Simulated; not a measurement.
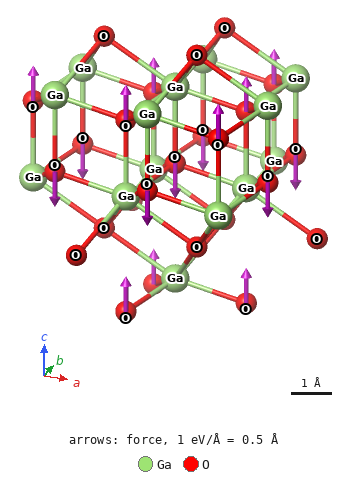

Starting geometry of solid Ga2O3 (built on the A-type La2O3 type) with the computed forces as purple arrows. A ball-and-stick model of the atoms within 4.2 Å of the atom that moves most (axes of the cell of the calculation), seen slightly off an axis.

The calculation used DFT, PBE, plane waves, PAW. (plane-wave cutoff 420 eV; k-point mesh 12 × 12 × 6; occupations fermi dirac; smearing width 0.02 eV; no spin polarisation; cell and atoms relaxed; force threshold 0.005 eV/Å)

What follows when this structure is relaxed?

It isn't relaxed: the largest force vector, on O atoms, is 1.81 eV/Å. The final displacements follow the starting forces only in part (cosine between the two patterns 0.82). The largest moves relative to the cell, 0.51 Å, are those of O atoms. Largest moves by element: O 0.51 Å, Ga 0.42 Å. Cell: a = b 3.153 → 3.025 Å (−4.1 %), c 4.918 → 7.506 Å (+52.6 %). Volume +40.4 %. Near-neighbour distances that change, for instance: Ga–O 1.967 → 3.935 Å, Ga–O 2.183 → 2.248 Å. Near contacts open: Ga–O (1.97 → 3.94 Å). Bond angles that change, for instance: Ga–O–Ga 87.5° → 95.5°, Ga–O–Ga 92.5° → 84.5°, O–Ga–O 92.5° → 84.5°. The space group stays P-3m1 (No. 164). The energy falls by 2.146 eV per cell of the calculation in 25 accepted moves (32 points after the start). The largest force component goes from 1.8 to 0.002 eV/Å. The pressure goes from 41.24 to 0.01 GPa. The SCF was repeated 7 times at an unchanged geometry on a basis and grid sized afresh for the cell, which shifted the energy by 0.307 eV per cell of the calculation at most. Cost: 78 s on 2 threads of AMD EPYC 7R13 Processor (Zen 3), on a shared host, peak memory 0.64 GiB.
